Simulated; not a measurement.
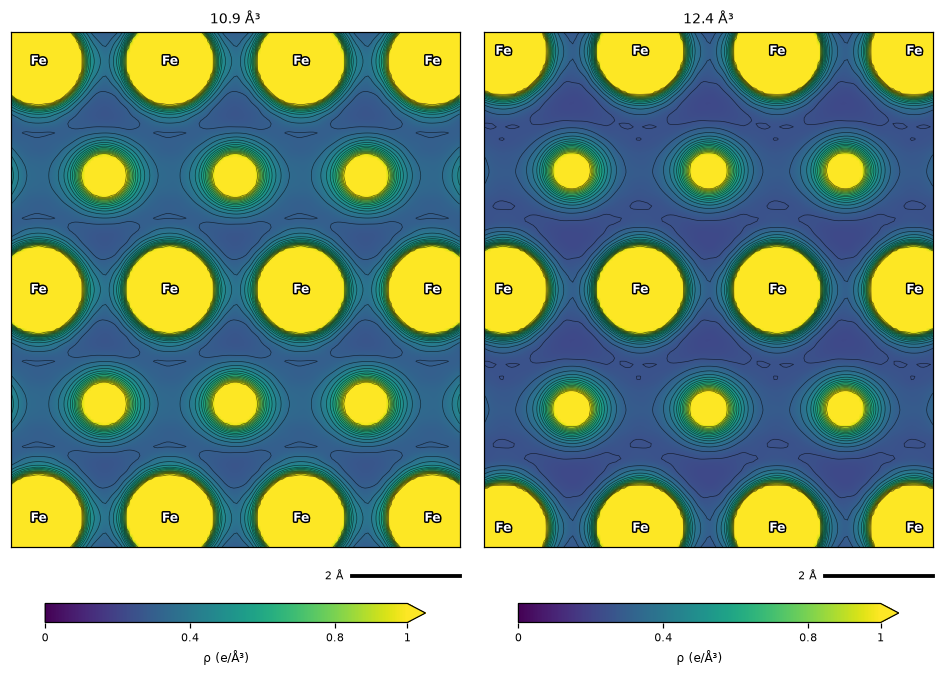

Fe. The valence electron density of cells scaled evenly to different volumes (given per atom above each panel), on the (010) plane of each (indices in the axes of the cell below), at one length scale and on one colour scale.

A generated structure, not necessarily the stable one; spin-polarised.

Computed with an electronic-structure code, DFT, RPBE, plane waves (420 eV) with PAW, scalar-relativistic.

In a PAW calculation such maps are meaningful between the atoms, not at the nuclei.

The largest cell:

```cif
data_structure
_symmetry_space_group_name_H-M 'P 1'
_symmetry_Int_Tables_number 1
_cell_length_a 2.5445
_cell_length_b 2.5445
_cell_length_c 4.4293
_cell_angle_alpha 90.000
_cell_angle_beta 90.000
_cell_angle_gamma 120.000
_cell_volume 24.84
loop_
_atom_site_label
_atom_site_type_symbol
_atom_site_fract_x
_atom_site_fract_y
_atom_site_fract_z
_atom_site_occupancy
Fe1 Fe 0.33333 0.66667 0.25000 1
Fe2 Fe 0.66667 0.33333 0.75000 1
```

| volume (Å³/atom) | Fe–Fe contact in the plane (Å) | ρ at its midpoint (e/Å³) | largest moment (μB) | 
| --- | --- | --- | --- |
| 10.93 | 2.438 | 0.382 | 1.77 | 
| 11.42 | 2.475 | ? | ? | 
| 12.42 | 2.545 | 0.306 | 2.65 | 

Question: Estimate the missing row, and compare with the calculation.

Answer: Over the known rows ln ρ falls by 2.07 per Å of Fe–Fe distance (the line through the two), which gives 0.354 e/Å³ at 2.475 Å; the calculation gives 0.346 e/Å³. For the largest moment, a straight line in volume between the neighbouring rows gives 2.06 μB; the calculation gives 2.52.

Run times: 3 timed runs behind this (inputs of 2 atoms) took 12 to 20 s of wall time each, on 2 threads (processor not recorded). The program was a development build.
